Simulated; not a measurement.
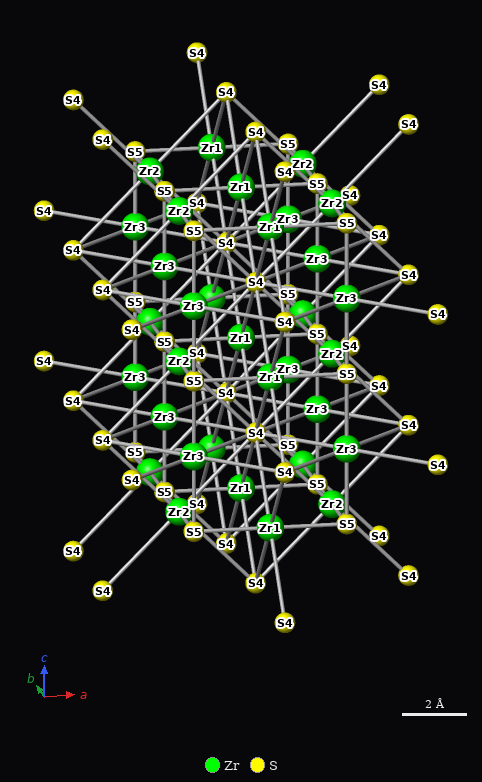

**Figure 1.** The input geometry of run A (ball-and-stick view of the cell of the calculation, repeated 1 × 2 × 2, seen slightly off an axis; bonded neighbours outside the cell are drawn too; atoms are numbered from 1 in the order of the input).

## Two runs on Zr$_{3}$S$_{2}$

System: Zr$_{3}$S$_{2}$ (Pm-3m, 5 atoms in the cell).
Method of run A: DFT PBE, scalar-relativistic, plane waves, PAW, no spin polarisation.

The structure was made by a generator, so it may or may not be a known phase. Text and figures count atoms from 1; the logs count them from 0 in places.

**The input, run A**
```yaml
crystal:
  lattice:
    - [4.91789513, 0.0, 0.0]
    - [0.0, 4.91789513, 0.0]
    - [0.0, 0.0, 4.91789513]
  atoms:
    - { symbol: Zr, position: [0.5, 0.0, 0.0] }
    - { symbol: Zr, position: [0.0, 0.5, 0.0] }
    - { symbol: Zr, position: [0.0, 0.0, 0.5] }
    - { symbol: S, position: [0.5, 0.5, 0.5] }
    - { symbol: S, position: [0.0, 0.0, 0.0] }
basis:
  ecutwfc: 420
kpoints:
  mp_grid: { grid: [4, 4, 4] }
hamiltonian:
  xc: pbe
scf:
  occupations: { method: gaussian, width: 0.1 }
  lower_state_search: "off"
output:
  forces: true
  stress: true
  eigenvalues: true
```

Launched with:
```bash
dft run input.yaml --threads 1 --pin off --max-ram 2560MiB --backend cpu --events-out ev --progress --plain --runs-dir out
```

Hardware: 1 thread of Intel Xeon @ 2.70GHz, 189 GiB of memory available, shared host.

**Output, shortened to warnings, some set-up lines, iterations and results (run A)**
```
Basis set: ecut = 420 eV, 2325 PW (Γ), exchange–correlation on 72×72×72 points (8 copies of the dense FFT grid, shifted against one another)
Symmetry: 48 space group operations
k-points: 10 of 64
Initial density: superposition of atomic densities (neutral atoms: chi_scale 0, normalization atom), corrected by the library's trained network
[...]
SCF iter   1: F=—  HF=-14356.618862 eV  |F-HF|=—  |Δ(HF+E_count)|=         —  Δρ=5.81e-3  dr2=4.67e-2  ethr=1.77e-3  ⟨swp⟩=5.0  Hψ=1197  notcnv=0
SCF iter   2: F=—  HF=-14356.612236 eV  |F-HF|=—  |Δ(HF+E_count)|=   6.63e-3  Δρ=3.30e-3  dr2=1.22e-2  ethr=9.72e-5  ⟨swp⟩=1.0  Hψ=370  notcnv=0
SCF iter   3: F=—  HF=-14356.612670 eV  |F-HF|=—  |Δ(HF+E_count)|=   4.34e-4  Δρ=8.62e-4  dr2=1.09e-3  ethr=2.55e-5  ⟨swp⟩=2.1  Hψ=424  notcnv=0
SCF iter   4: F=—  HF=-14356.612732 eV  |F-HF|=—  |Δ(HF+E_count)|=   6.18e-5  Δρ=1.97e-4  dr2=4.67e-5  ethr=2.28e-6  ⟨swp⟩=2.0  Hψ=351  notcnv=0
SCF iter   5: F=—  HF=-14356.613009 eV  |F-HF|=—  |Δ(HF+E_count)|=   2.78e-4  Δρ=4.05e-5  dr2=2.22e-6  ethr=9.74e-8  ⟨swp⟩=2.4  Hψ=472  notcnv=0
SCF iter   6: F=—  HF=-14356.613010 eV  |F-HF|=—  |Δ(HF+E_count)|=   7.69e-7  Δρ=9.27e-6  dr2=1.10e-7  ethr=4.62e-9  ⟨swp⟩=2.2  Hψ=386  notcnv=0
SCF iter   7: F=-14356.613010 eV  HF=-14356.613010 eV  |F-HF|=2.82e-9  |Δ(HF+E_count)|=   6.31e-8  Δρ=2.02e-6  dr2=6.25e-9  ethr=2.08e-10  ⟨swp⟩=5.2  Hψ=1060  notcnv=0
SCF 1 converged in 7 iterations: F = -14356.613010 eV  dr2 = 6.25e-9
SCF converged after 7 iterations
Free energy (F): -14356.613010 eV
Harris-Foulkes:  -14356.613010 eV  (|F-HF|=2.82e-9)
Internal energy: -14356.577970 eV  (E = F + TS)
E sigma→0 (E₀):  -14356.595490 eV
Entropy (-TS):   -0.035040 eV (-7.008 meV/atom)
Fermi energy:    10.616490 eV
--- Per-component energies (eV) ---
  E_band       = -398.851852
  E_kinetic    = 1208.377735
  E_local      = -2649.704213  (includes V_loc(G=0)·N_el)
  E_nonlocal   = 298.044257
  E_hartree    = 869.690844
  E_xc         = -676.092787
  E_vxc        = -743.753110  (∫ρ·V_xc dr)
  E_paw        = -10062.919249  (= ΣΔE_a)
  E_vpaw       = -251.198353  (= ΣTr[D̂ρ^β])
  E_aug_tail   = 0.000077  (compensation charges beyond the density's cutoff)
  E_ewald      = -3343.974635
  E_smearing   = -0.035040  (= −TS)
  E_closure    = -0.000000  (closes the sum)
  Σ components = -14356.613010   (vs F -14356.613010, Δ=0.00e0)
--- Forces (eV/Å), atoms counted from 1 ---
  atom   1  Zr    -0.00000000    -0.00000000    -0.00000000
  atom   2  Zr     0.00000000     0.00000000    -0.00000000
  atom   3  Zr     0.00000000     0.00000000     0.00000000
  atom   4  S      0.00000000    -0.00000000     0.00000000
  atom   5  S     -0.00000000     0.00000000     0.00000000
  max |Σ_I F_I| component: 3.10e-29 eV/Å
--- Stress (GPa, compression-positive) ---
       -6.208817       0.000000       0.000000
        0.000000      -6.208817      -0.000000
        0.000000      -0.000000      -6.208817
  P = ⅓ Tr σ = -6.2088 GPa (-62.088 kbar)
```

For run B the input was changed thus:
```diff
-    - [4.91789513, 0.0, 0.0]
-    - [0.0, 4.91789513, 0.0]
-    - [0.0, 0.0, 4.91789513]
+    - [4.8004631402, 0.0, 0.0]
+    - [0.0, 4.8004631402, 0.0]
+    - [0.0, 0.0, 4.8004631402]
-    - { symbol: Zr, position: [0.5, 0.0, 0.0] }
-    - { symbol: Zr, position: [0.0, 0.5, 0.0] }
-    - { symbol: Zr, position: [0.0, 0.0, 0.5] }
+    - { symbol: Zr, position: [0.5, 0.0, 0.0], spin: 1.0 }
+    - { symbol: Zr, position: [0.0, 0.5, 0.0], spin: 1.0 }
+    - { symbol: Zr, position: [0.0, 0.0, 0.5], spin: 1.0 }
+  populations: true
+magnetization:
+  spin_polarized: true
```

What does this change do to the results?

With the same functional and potentials, run B lies 35.6 meV per atom lower. The pressure goes from −6.21 to −0.27 GPa. The volume per atom goes from 23.79 to 22.12 Å³. With spin allowed, the absolute moment of the cell comes to 0.00 μB. The SCF takes 17 iterations against 7. The plane waves at Γ go from 2325 to 2109. On the same kind of shared host run B took about 4 times as long. The two runs start from different initial densities, which also moves the count.

**Output, shortened to warnings, some set-up lines, iterations and results (run B)**
```
WARN: the starting moments were not kept: the SCF closed with an absolute magnetisation of 1.7e-4 μB, where they sum to 3 μB in size (3 sites). That is at most 0.1 of that sum. Measured as dr2_m measures the in/out step, that magnetisation stands 9.9e-10 eV from none, at or under the dr2_threshold of 1.0e-7 eV: it is no larger than a step whose dr2_m would equal this threshold. The system may …
Basis set: ecut = 420 eV, 2109 PW (Γ), exchange–correlation on 72×72×72 points (8 copies of the dense FFT grid, shifted against one another)
Symmetry: 48 space group operations
k-points: 10 of 64
Initial density: superposition of atomic densities (chi_scale 0.1, normalization cell, long waves kept (reshape's long-wave potential 0.00 eV rms))
[...]
SCF iter   1: F=—  HF=-14358.608203 eV  |F-HF|=—  |Δ(HF+E_count)|=         —  Δρ=4.16e-2 (↑3.11e-2 ↓4.16e-2)  dr2=1.09e1  dr2_m=5.43e-1  M=1.575 μB ∫|m|=1.617 μB  β_m=0.30  …
SCF iter   2: F=—  HF=-14357.404377 eV  |F-HF|=—  |Δ(HF+E_count)|=    1.20e0  Δρ=2.76e-2 (↑2.05e-2 ↓2.76e-2)  dr2=3.91e0  dr2_m=3.18e-1  M=1.422 μB ∫|m|=1.448 μB  β_m=0.30  …
SCF iter   3: F=—  HF=-14356.774195 eV  |F-HF|=—  |Δ(HF+E_count)|=   6.30e-1  Δρ=1.61e-2 (↑1.61e-2 ↓1.57e-2)  dr2=3.50e-1  dr2_m=2.19e-1  M=1.028 μB ∫|m|=1.069 μB  β_m=0.30  …
SCF iter   4: F=—  HF=-14356.710737 eV  |F-HF|=—  |Δ(HF+E_count)|=   6.35e-2  Δρ=1.13e-2 (↑1.13e-2 ↓1.08e-2)  dr2=2.28e-2  dr2_m=1.19e-1  M=0.979 μB ∫|m|=1.006 μB  β_m=0.30  …
SCF iter   5: F=—  HF=-14356.733610 eV  |F-HF|=—  |Δ(HF+E_count)|=   2.29e-2  Δρ=8.46e-3 (↑8.40e-3 ↓8.46e-3)  dr2=3.94e-3  dr2_m=7.04e-2  M=0.854 μB ∫|m|=0.881 μB  β_m=0.30  …
[... 8 lines ...]
SCF iter  14: F=—  HF=-14356.791118 eV  |F-HF|=—  |Δ(HF+E_count)|=   1.56e-5  Δρ=2.09e-5 (↑1.87e-5 ↓2.09e-5)  dr2=2.22e-7  dr2_m=3.63e-7  M=0.028 μB ∫|m|=0.029 μB  β_m=0.99  …
SCF iter  15: F=-14356.791126 eV  HF=-14356.791126 eV  |F-HF|=1.55e-8  |Δ(HF+E_count)|=   8.41e-6  Δρ=4.73e-6 (↑3.49e-6 ↓4.73e-6)  dr2=3.10e-8  dr2_m=1.13e-8  M=0.003 μB …
SCF iter  16: F=-14356.791126 eV  HF=-14356.791126 eV  |F-HF|=1.80e-9  |Δ(HF+E_count)|=   1.08e-7  Δρ=9.94e-7 (↑9.94e-7 ↓7.33e-7)  dr2=5.05e-10  dr2_m=6.35e-10  M=-0.000 μB …
SCF iter  17: F=-14356.791126 eV  HF=-14356.791126 eV  |F-HF|=1.31e-10  |Δ(HF+E_count)|=   2.95e-9  Δρ=2.27e-7 (↑2.27e-7 ↓2.06e-7)  dr2=2.61e-11  dr2_m=3.96e-11  M=0.000 μB …
SCF 1 converged in 17 iterations: F = -14356.791126 eV  dr2 = 2.61e-11
SCF converged after 17 iterations
Magnetization: 0.0002 μB (24.0001 up, 23.9999 down)
Absolute magnetization: 0.0002 μB (∫|ρ↑−ρ↓|, with the PAW one-centre terms)
Spin contamination: 0.0000 ħ² per cell (⟨S²⟩ above its minimum at these occupations)
Per-site moments (μB) at R_I (Å): [(1.73113893971736e-5, 0.99009552266625), (1.7311389397021742e-5, 0.99009552266625), (1.7311389397192087e-5, 0.99009552266625), (2.7730104193012004e-6, 1.400206516199489), (9.709986635355053e-7, 0.99009552266625)]
Free energy (F): -14356.791126 eV
Harris-Foulkes:  -14356.791126 eV  (|F-HF|=1.31e-10)
Internal energy: -14356.757241 eV  (E = F + TS)
E sigma→0 (E₀):  -14356.774183 eV
Entropy (-TS):   -0.033886 eV (-6.777 meV/atom)
Fermi energy:    11.678146 eV
--- Per-component energies (eV) ---
  E_band       = -349.816961
  E_kinetic    = 1217.581869
  E_local      = -2542.074520  (includes V_loc(G=0)·N_el)
  E_nonlocal   = 298.089733
  E_hartree    = 838.349697
  E_xc         = -679.629901
  E_vxc        = -748.516332  (∫ρ·V_xc dr)
  E_paw        = -10063.297122  (= ΣΔE_a)
  E_vpaw       = -251.597245  (= ΣTr[D̂ρ^β])
  E_aug_tail   = 0.000077  (compensation charges beyond the density's cutoff)
  E_ewald      = -3425.777074
  E_smearing   = -0.033886  (= −TS)
  E_closure    = 0.000000  (closes the sum)
  Σ components = -14356.791126   (vs F -14356.791126, Δ=0.00e0)
--- Forces (eV/Å), atoms counted from 1 ---
  atom   1  Zr     0.00000000    -0.00000000    -0.00000000
  atom   2  Zr     0.00000000     0.00000000     0.00000000
  atom   3  Zr     0.00000000     0.00000000     0.00000000
  atom   4  S      0.00000000     0.00000000     0.00000000
  atom   5  S     -0.00000000     0.00000000     0.00000000
  max |Σ_I F_I| component: 4.80e-29 eV/Å
--- Stress (GPa, compression-positive) ---
       -0.269432       0.000000       0.000000
       -0.000000      -0.269432       0.000000
        0.000000       0.000000      -0.269432
  P = ⅓ Tr σ = -0.2694 GPa (-2.694 kbar)
--- Löwdin populations: 5 sites ---
  site symbol       q [e]    m [muB]
     0     Zr     11.7574     0.0001
     1     Zr     11.7574     0.0001
     2     Zr     11.7574     0.0001
     3      S      6.4308     0.0000
     4      S      5.8200    -0.0000
  spilling = 0.009936 (of n_electrons = 48.000000)
```

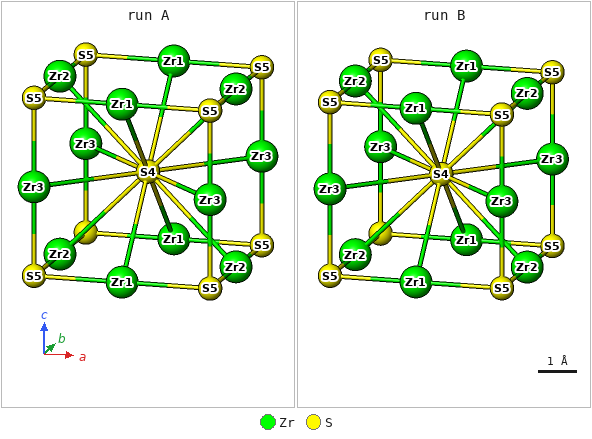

**Figure 2.** The two input geometries at one scale (ball-and-stick view of the cell of the calculation, seen slightly off an axis). No atom moves by more than 0.005 Å relative to the cell. The drawn cell changes as follows: a = b = c 4.918 → 4.800 Å (−2.4 %); the volume changes by −7.0 %. Among the contacts that change: Zr1–S4 3.477 → 3.394 Å, Zr1–S5 2.459 → 2.400 Å.

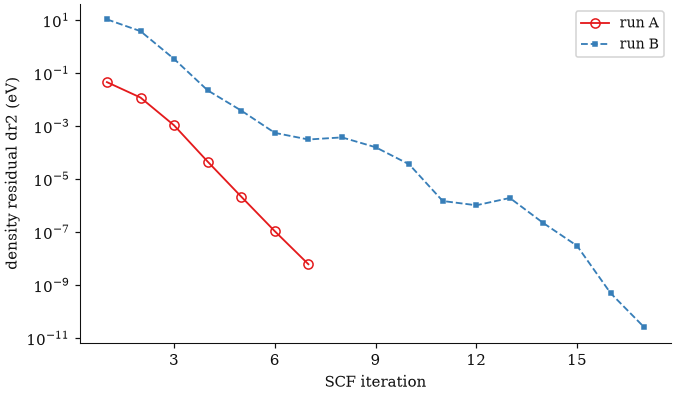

**Figure 3.** Convergence of the two runs: density residual dr2 against the SCF iteration. Run A takes 7 iterations in all, and run B takes 17.

**The two runs side by side**

| quantity | run A | run B |
| --- | --- | --- |
| outcome | converged | converged |
| free energy per atom (eV) | −2871.3226 | −2871.3582 |
| energy per atom, smearing taken to zero (eV) | −2871.3191 | −2871.3548 |
| gap on the mesh (eV) | 0.00 | 0.00 |
| pressure (GPa) | −6.21 | −0.27 |
| volume per atom (Å³) | 23.79 | 22.12 |
| largest force (eV/Å) | 0.000 | 0.000 |
| SCF iterations | 7 | 17 |
| irreducible k-points | 10 | 10 |
| plane waves at Γ | 2325 | 2109 |
| net moment of the cell (μB) | – | 0.00 |
| absolute moment of the cell (μB) | – | 0.00 |
| wall time (shared host) | 2.3 s | 9.1 s |

For run A: The cell is under a tension of 6.2 GPa at this level, so it is not at its volume of zero pressure. For run B: Warnings: starting moments were lost or changed.
